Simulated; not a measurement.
The calculation's input:

```
crystal:
  lattice:
    - [-1.232120674, 1.232120674, 1.232120674]
    - [1.232120674, -1.232120674, 1.232120674]
    - [1.232120674, 1.232120674, -1.232120674]
  atoms:
    - { symbol: C, position: [0.0, 0.0, 0.0] }
hamiltonian:
  xc: blyp
  pseudopotentials:
    kind: paw
    paw:
      C: "pseudopotentials/C.paw"
basis:
  ecutwfc: 420
  fft_grid_basis: typed
kpoints:
  mp_grid: { grid: [29, 29, 29], shift: [0, 0, 0] }
magnetization:
  spin_polarized: false
scf:
  occupations: { method: fermi_dirac, width: 0.1 }
output:
  write_density: true
  write_potential: true
  elf: true
  volumetric_format: npy
```

Below, planes, directions and counts refer to the conventional cell (a = 2.46 Å, b = 2.46 Å, c = 2.46 Å, α = 90.00°, β = 90.00°, γ = 90.00°).

Space group Im-3m; set up as C, bcc; a generated structure, not necessarily the stable one.

The calculation used DFT, BLYP, plane waves (420 eV) with PAW, scalar-relativistic.

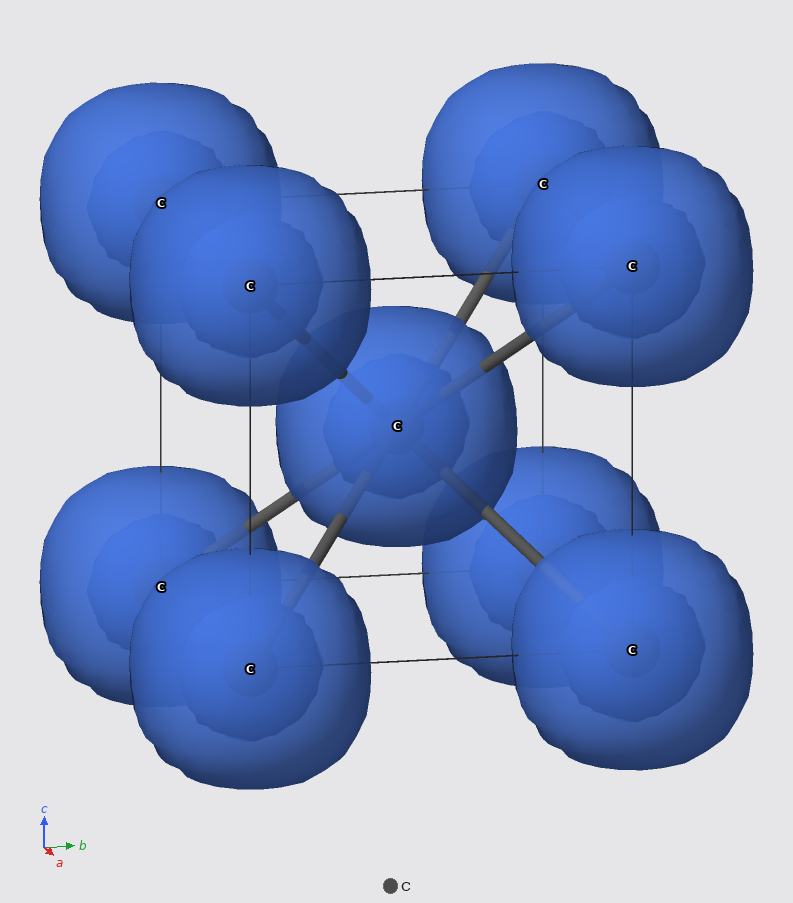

C. Isosurface of the ELF at 0.7 (blue), seen slightly off an axis. Core shells and regions of very low density are left out. Sticks mark near contacts.

Identify the bonds, lone pairs and shells in this picture.

Answer. The surface consists of two regions wrapped around C (the valence shell of each), counted in one cell of 2 atoms. Regions shared between cells count once.

Values along some short contacts:
C–C (2.13 Å): the ELF peaks at about 0.80 in the valence shell of C, 0.6 Å from its nucleus, and drops to about 0.45 between the two atoms.

Metal or insulator at this level of theory?

Answer. It is metallic or semimetallic at this level of theory: no gap opens.

The run behind this took 2 s of wall time on 2 threads of Arm Neoverse V1. The host was shared, so the time is rough. The program was a development build.
